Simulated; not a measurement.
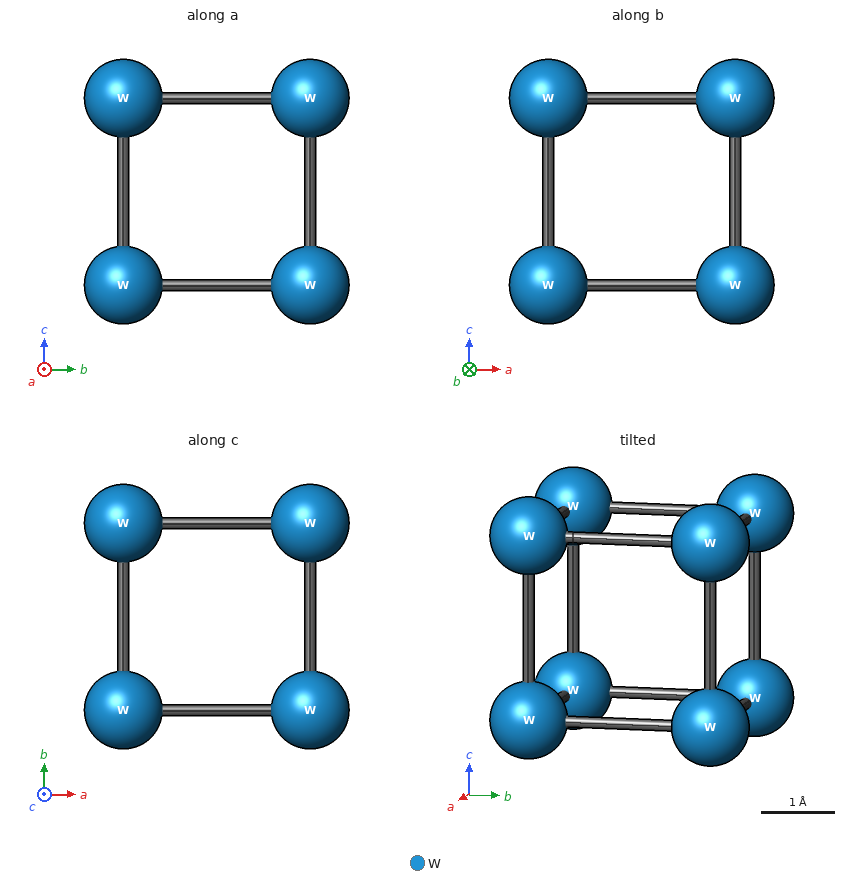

The structure above is drawn in ball-and-stick style and viewed along the a axis, along the b axis, along the c axis and slightly off an axis. The frame is the conventional unit cell; atoms at its boundary are shown with their periodic copies.

Lattice parameters: a = 2.574 Å, b = 2.574 Å, c = 2.574 Å, α = 90.00°, β = 90.00°, γ = 90.00°. Put a along x and b in the xy plane.

Q: Write the structure as a POSCAR file.

A:
```
W
1.0
     2.574    0.000    0.000
     0.000    2.574    0.000
     0.000    0.000    2.574
W
1
Direct
  0.0000 0.0000 0.0000
```

The structure was taken from a structure type filled with this element by a generator (whether the element takes this form wasn't checked). Earlier steps of the study may have refined or changed the cell and positions. It was run through an electronic-structure code as a DFT input.

At this level of theory the cell isn't at rest (compressed, at 20 GPa), so its distances can differ from those at equilibrium, the more so the softer the solid.

Cost: the revPBE equation of state behind this needed 1.5 s on 2 threads (processor not recorded). The program was a development build.
